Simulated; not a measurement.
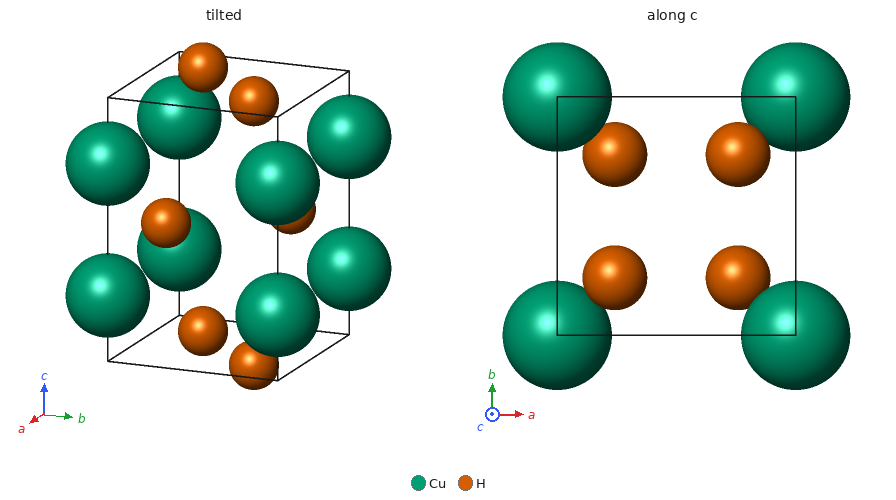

We look at a spheres-only model of the crystal slightly off an axis and along the c axis. The wireframe shows the conventional unit cell. Cell: a = 3.25 Å, b = 3.25 Å, c = 4.84 Å, α = 90.00°, β = 90.00°, γ = 90.00°.

The structure comes from a random cell made by a generator, so it need not be a real form of the compound. Earlier steps of the study may have refined or changed the cell and positions. It was run through an electronic-structure code as a DFT input.

Notes on the structure:

The formula is CuH2. The symmetry is that of P4_2/mcm (No. 132), on a primitive tetragonal lattice. Counting shared atoms by their share gives 2 Cu, 4 H, or 6 atoms.

Results below were computed with DFT PBE, scalar-relativistic, plane waves, PAW; the settings were plane-wave cutoff 420 eV, a 12×12×8 k-point grid, Gaussian smearing of 0.1 eV, no spin polarisation.

What does the calculation say: metal or gapped?

No gap: in this calculation bands cross the Fermi level.

Predict the Bader charges.

Cu +0.43 e; H -0.22 e.

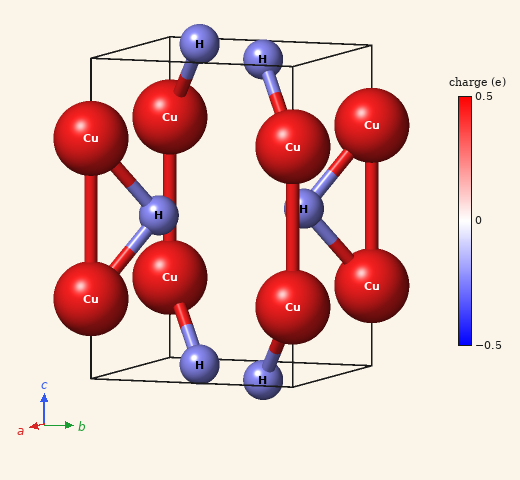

The atoms coloured by those charges. The run's cell of 6 atoms is drawn.

Is this an equilibrium geometry for the method given?

Yes. All forces vanish to within 0.01 eV/Å. The pressure is 0.0 GPa, close to zero.

The PBE single point behind this (6 atoms in its input) took 1.7 min of wall time on one thread of Intel Xeon at 2.7 GHz, with a peak memory of 0.53 GiB. The command was `dft run input.yaml --threads 1 --pin off --max-ram 2560MiB --backend cpu --events-out ev --progress --plain --runs-dir out`. The host was shared, and the program was a development build.
